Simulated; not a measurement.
Geometry relaxation, with input and output: ThSb (part 2 of 2)

ThSb (P6₃/mmc, 4 atoms in the cell); DFT PBEsol, scalar-relativistic, plane waves, PAW, no spin polarisation; cutoff 420 eV, 8×8×4 k-mesh, Gaussian smearing of 0.05 eV. The structure was built on a prototype by a generator; it need not be a known phase. It belongs to a series of runs on one base structure; here: volume × 1.040.

Geometry of the input (Å; fractional positions):
```
5.4229  0.0000  0.0000
-2.7115  4.6964  0.0000
0.0000  0.0000  6.3073
Th 0.6667  0.3333  0.0626
Th 0.3333  0.6667  0.5626
Sb 0.6667  0.3333  0.5626
Sb 0.3333  0.6667  0.0626
```

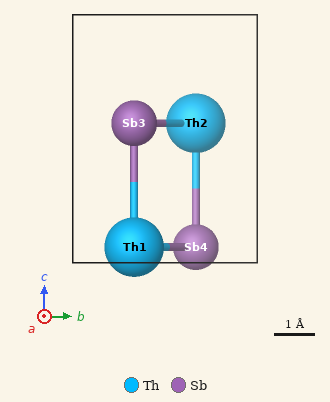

Figure 1. The geometry at step 3 of the log (ball-and-stick view of the cell of the calculation, along the a axis; atoms are numbered from 1 in the order of the input).

**Output, continued**
```
--- Per-component energies (eV) ---
  E_band       = -508.804276
  E_kinetic    = 862.314104
  E_local      = -5016.738118  (includes V_loc(G=0)·N_el)
  E_nonlocal   = 1049.521494
  E_hartree    = 2115.822251
  E_xc         = -1044.710620
  E_vxc        = -546.128895  (∫ρ·V_xc dr)
  E_paw        = -32750.129920  (= ΣΔE_a)
  E_vpaw       = -1089.417676  (= ΣTr[D̂ρ^β])
  E_aug_tail   = -0.000005  (compensation charges beyond the density's cutoff)
  E_ewald      = -4147.077669
  E_core_change = 0.938371  (= ΣΔE_core)
  E_smearing   = -0.006653  (= −TS)
  E_closure    = 0.000000  (closes the sum)
  Σ components = -38930.066764   (vs F -38930.066764, Δ=0.00e0)
--- Forces (eV/Å), atoms counted from 1 ---
  atom   1  Th    -0.00000000    -0.00000000     0.00000000
  atom   2  Th     0.00000000     0.00000000     0.00000000
  atom   3  Sb     0.00000000    -0.00000000     0.00000000
  atom   4  Sb    -0.00000000     0.00000000     0.00000000
  max |Σ_I F_I| component: 9.25e-18 eV/Å
--- Stress (GPa, compression-positive) ---
       -2.312272       0.000000       0.000000
        0.000000      -2.312272       0.000000
        0.000000       0.000000      -2.313764
  P = ⅓ Tr σ = -2.3128 GPa (-23.128 kbar)
--- Band table (eV; the first three rows and the last of 30) ---
  k-point 0: bands = ["-31.0430", "-31.0300", "-19.0033", "-18.9978", "-18.9822", "-18.9822", "-18.9818", "-18.9818", "-18.9577", "-18.9577", "-18.9538", "-18.9538", "-9.0069", "-8.9469", "-8.9469", "-8.8352", "-8.8352", "-8.7267", "-0.5154", "0.1286", "6.7684", "6.7684", "6.8547", "6.8547", "7.5772", "8.4187", "9.0994", "9.0994", "9.5427", "10.3913", "10.3913", "10.6106", "10.6481"]
  k-point 1: bands = ["-31.0408", "-31.0317", "-19.0055", "-19.0017", "-18.9823", "-18.9823", "-18.9820", "-18.9820", "-18.9571", "-18.9571", "-18.9543", "-18.9543", "-8.9715", "-8.9299", "-8.9299", "-8.8508", "-8.8508", "-8.7747", "-0.2307", "0.2566", "6.6487", "6.6487", "6.6660", "6.7300", "6.7300", "7.1653", "9.5396", "9.5396", "9.6846", "10.3816", "10.4658", "10.4658", "10.7399"]
  k-point 2: bands = ["-31.0361", "-31.0361", "-19.0066", "-19.0066", "-18.9822", "-18.9822", "-18.9822", "-18.9822", "-18.9557", "-18.9557", "-18.9557", "-18.9557", "-8.8897", "-8.8897", "-8.8897", "-8.8897", "-8.8793", "-8.8793", "0.2446", "0.2446", "6.0978", "6.0978", "6.5831", "6.5831", "6.5831", "6.5831", "10.0268", "10.0268", "10.2429", "10.2429", "10.2429", "10.2429", "10.7770"]
  k-point 29: bands = ["-31.0355", "-31.0355", "-19.0090", "-19.0090", "-18.9805", "-18.9805", "-18.9772", "-18.9772", "-18.9561", "-18.9561", "-18.9559", "-18.9559", "-9.1007", "-9.1007", "-8.9267", "-8.9267", "-8.7340", "-8.7340", "0.7851", "0.7851", "5.3482", "5.3482", "6.9873", "6.9873", "7.2829", "7.2829", "9.5537", "9.5537", "10.1876", "10.1876", "10.5130", "10.5130", "10.5287"]
--- Relaxed structure (3 steps of the walk, 3 accepted, 1 SCFs on fresh bases) ---
  F+E_penalty+E_count = -38930.06676444 eV   max|allowed force component| = 1.619e-17 eV/Å   (the final SCF, on the basis selected at the relaxed cell)
  cell:  # Å, volume = 160.6355 Å³
    - [5.427129187168118, 2.888978531385011e-11, 0.0]
    - [-2.7135645936090786, 4.700031745693137, 0.0]
    - [0.0, 0.0, 6.2975328878371615]
  atoms:
    - { symbol: Th, position: [0.6666666666666667, 0.33333333333333337, 0.0626] }
    - { symbol: Th, position: [0.3333333333333334, 0.6666666666666667, 0.5626] }
    - { symbol: Sb, position: [0.6666666666666667, 0.33333333333333337, 0.5626] }
    - { symbol: Sb, position: [0.3333333333333334, 0.6666666666666667, 0.0626] }
```

**Trajectory as extended XYZ (Å, eV, eV/Å), 4 frames, from step=1 to step=4**
```
4
Lattice="5.4229 0.0000 0.0000 -2.7115 4.6964 0.0000 0.0000 0.0000 6.3073" Properties=species:S:1:pos:R:3:forces:R:3 step=1 energy=-38930.06648 pressure_GPa=-2.34
Th    2.7115    1.5655    0.3948    0.0000   0.0000   0.0000
Th    0.0000    3.1309    3.5485    0.0000   0.0000   0.0000
Sb    2.7115    1.5655    3.5485    0.0000   0.0000   0.0000
Sb    0.0000    3.1309    0.3948    0.0000   0.0000   0.0000
4
Lattice="5.4308 0.0000 0.0000 -2.7154 4.7032 0.0000 0.0000 0.0000 6.2891" Properties=species:S:1:pos:R:3:forces:R:3 step=2 energy=-38930.06656 pressure_GPa=-2.29
Th    2.7154    1.5677    0.3937    0.0000   0.0000   0.0000
Th    0.0000    3.1354    3.5383    0.0000   0.0000   0.0000
Sb    2.7154    1.5677    3.5383    0.0000   0.0000   0.0000
Sb    0.0000    3.1354    0.3937    0.0000   0.0000   0.0000
4
Lattice="5.4271 0.0000 0.0000 -2.7136 4.7000 0.0000 0.0000 0.0000 6.2975" Properties=species:S:1:pos:R:3:forces:R:3 step=3 energy=-38930.06676 pressure_GPa=-2.31
Th    2.7136    1.5667    0.3942    0.0000   0.0000   0.0000
Th    0.0000    3.1334    3.5430    0.0000   0.0000   0.0000
Sb    2.7136    1.5667    3.5430    0.0000   0.0000   0.0000
Sb    0.0000    3.1334    0.3942    0.0000   0.0000   0.0000
4
Lattice="5.4271 0.0000 0.0000 -2.7136 4.7000 0.0000 0.0000 0.0000 6.2975" Properties=species:S:1:pos:R:3:forces:R:3 step=4 energy=-38930.06676 pressure_GPa=-2.31
Th    2.7136    1.5667    0.3942    0.0000   0.0000   0.0000
Th    0.0000    3.1334    3.5430    0.0000   0.0000   0.0000
Sb    2.7136    1.5667    3.5430    0.0000   0.0000   0.0000
Sb    0.0000    3.1334    0.3942    0.0000   0.0000   0.0000
```

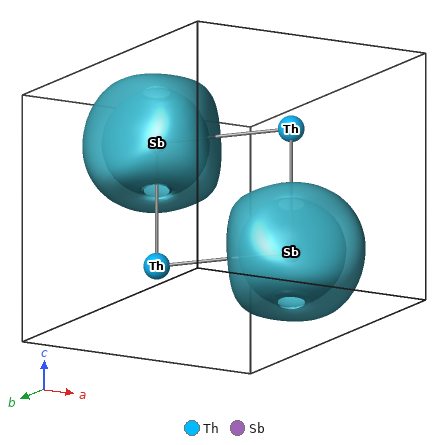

Figure 2. Isosurface of the electron localisation function at 0.55 (cyan), seen at an oblique angle. Only the valence region is drawn (cores and ρ < 0.01 e/Å³ removed). Sticks mark near contacts. The outline is the cell set on symmetry axes. Along the contacts the grid gives the following. Th–Sb (3.13 Å): the ELF peaks at about 0.60 in the valence shell of Sb, 1.3 Å from its nucleus, and drops to about 0.30 between the two atoms (no shared electron pair). In a PAW calculation such maps are meaningful between the atoms, not at the nuclei.

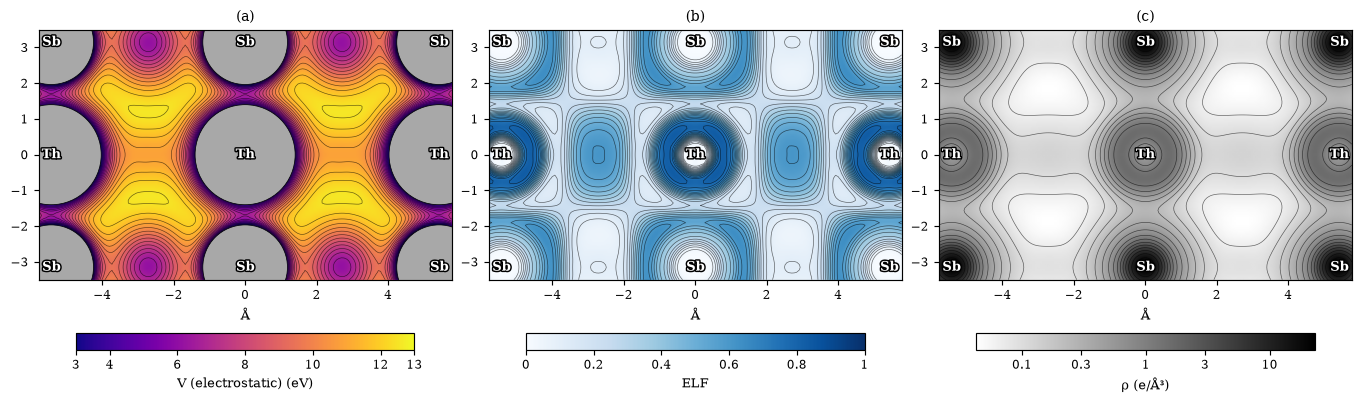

Figure 3. (a) electrostatic potential (local pseudopotential plus Hartree) felt by an electron; (b) ELF; (c) valence electron density on the (100) plane of the conventional cell. Grey discs, where drawn, cover atomic cores. The plane passes through Th and Sb nuclei. Th–Sb (3.15 Å): ρ at the midpoint is about 0.26 e/Å³; the ELF peaks at about 0.55 in the valence shell of Sb, 1.3 Å from its nucleus, and drops to about 0.25 between the two atoms; no localised pair between them. Away from the nuclei the density in this plane falls to 0.04 e/Å³ at its lowest. The strong features right at Th lie inside the PAW spheres (semicore, d or f shells) and say nothing about bonding. Outside the cores the potential energy rises away from the atoms and is highest about 2.0 Å from the nearest atoms; outside the discs it spans about 10 eV, and its zero is arbitrary.

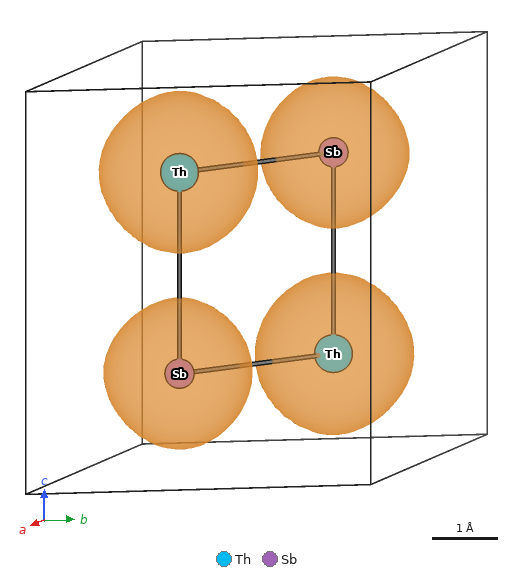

Figure 4. Isosurface of the valence charge density (pseudo) at 0.4 e/Å³ (orange), seen slightly off an axis. Sticks mark near contacts. The outline is the cell set on symmetry axes. At this value the density breaks into separate islands; it holds about 70 % of the electrons treated as valence (semicore included). It is pinched off along the Th–Sb (3.13 Å) contacts. On the grid the lowest density along these lines, outside the cores, is 0.28 e/Å³ (Th–Sb, 3.13 Å).

**Results in brief**

| quantity | value |
| --- | --- |
| outcome | converged |
| space group (tolerance 0.01 Å) | P6₃/mmc (194) |
| electrons treated | 54 |
| free energy | −38930.0668 eV |
| Fermi energy | 9.478 eV |
| gap on the k-point mesh | none (metallic) |
| pressure | −2.31 GPa |
| final volume | 160.64 Å³ |
| largest force (length of the vector) at the end | under 0.001 eV/Å |
| final cell | a = 5.427 Å, b = 5.427 Å, c = 6.298 Å, α = 90.00°, β = 90.00°, γ = 120.00° |
| wall time | 15 s (CPU time 58 s) |
| peak memory | 0.59 GiB |

**Notes**

Spin–orbit coupling is left out, which matters for Th.
